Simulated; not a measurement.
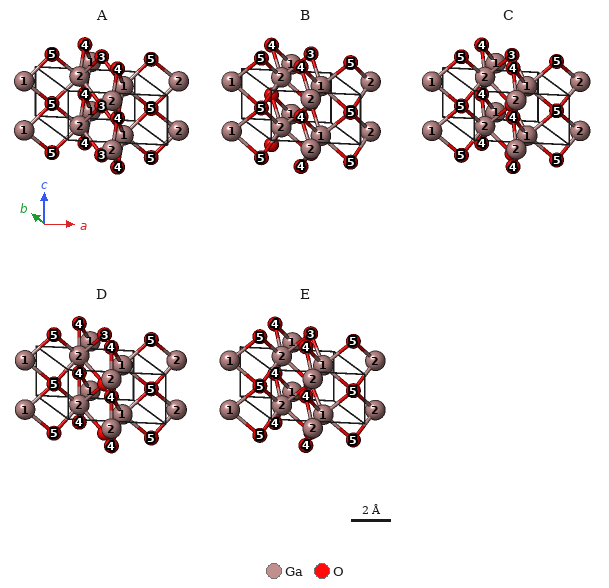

5 geometries from one relaxation of a crystal of Ga₂O₃ (a generated structure, set up in P-62m) (coarse preliminary run), in shuffled order. The picture is a ball-and-stick view of the cell of the calculation, seen slightly off an axis.

Level of theory: DFT PBE, scalar-relativistic, plane waves, PAW. Set-up: plane-wave cutoff 420 eV; k-point mesh 6 × 6 × 6; occupations gaussian; smearing width 0.1 eV; no spin polarisation; cell and atoms relaxed; force threshold 0.04 eV/Å; at most 70 steps.

Put them in the order of the run, from the start to the converged end.

B, E, C, D, A. They are steps 0, 1, 2, 4, 10, at +262 meV per atom, +122 meV per atom, +56.9 meV per atom, +39.4 meV per atom relative to the last. Over 8 accepted moves (10 points after the start) the energy falls by 262 meV per atom. The largest force component goes from 1.6 to 0.0033 eV/Å. Pressure: 0.28 GPa at the start and 0.22 GPa at the end. At 2 points the geometry stayed and the basis and grid were re-selected for the new cell (energy shift of 30.9 meV per atom at most each time). The largest moves relative to the cell, 0.87 Å, are those of O3, O4 and O5. O4 goes along +a. Ga stays in place. The volume changes by +22.1 %, with a = b 4.754 → 5.287 Å (+11.2 %), c 2.690 → 2.655 Å (−1.3 %). Some distances before and after: Ga1–O3 2.079 → 2.023 Å. Bond angles that change, for instance: Ga1–O3–Ga2 135.2° → 179.1°, Ga1–O3–Ga2 82.6° → 98.0°. The space group, which depends on the tolerance, stays P-62m (No. 189). The run took 64 s on 1 thread of Arm Neoverse V1 (shared host), peak memory 0.36 GiB.
